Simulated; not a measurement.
System: zincblende AlP, space group F-43m (No. 216), 2 atoms in the primitive cell; at the first point, cubic a = 5.507 Å, relaxed at zero pressure beforehand. The cell is squeezed uniformly and kept in this structure, whether or not it stays the stable one. Method: PBE, all-electron LAPW, no spin polarisation, no spin-orbit coupling, 14×14×14 k mesh, Fermi-Dirac smearing of 0.1 eV.

Q: How will the gap change from 0 GPa to 158 GPa?

A: The gap falls from 1.63 eV at 0 GPa to 0.80 eV at 52 GPa and closes on the mesh between 52 GPa and 158 GPa.

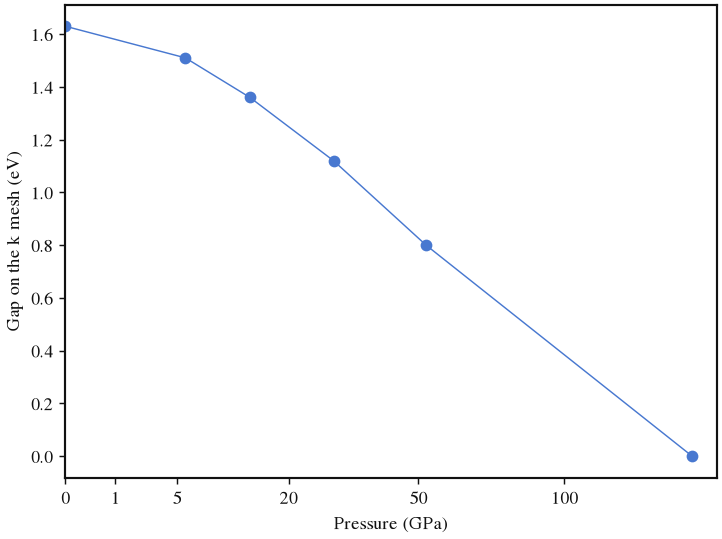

Smallest gap on the k mesh (the pressure axis goes as the square root).

| pressure | gap (eV) | V/V0 |
| --- | --- | --- |
| 0 GPa | 1.63 | 1.00 |
| 6 GPa | 1.51 | 0.94 |
| 14 GPa | 1.36 | 0.88 |
| 29 GPa | 1.12 | 0.80 |
| 52 GPa | 0.80 | 0.72 |
| 158 GPa | none | 0.55 |

LDA, GGA and most meta-GGA functionals understate gaps.

Run times: 6 timed runs behind this (inputs of 2 atoms) needed 7.8 to 13 s of wall time each (median 9.1 s), on one thread of Intel Xeon 6975P-C (Granite Rapids). The hosts were shared, and the program was a development build.
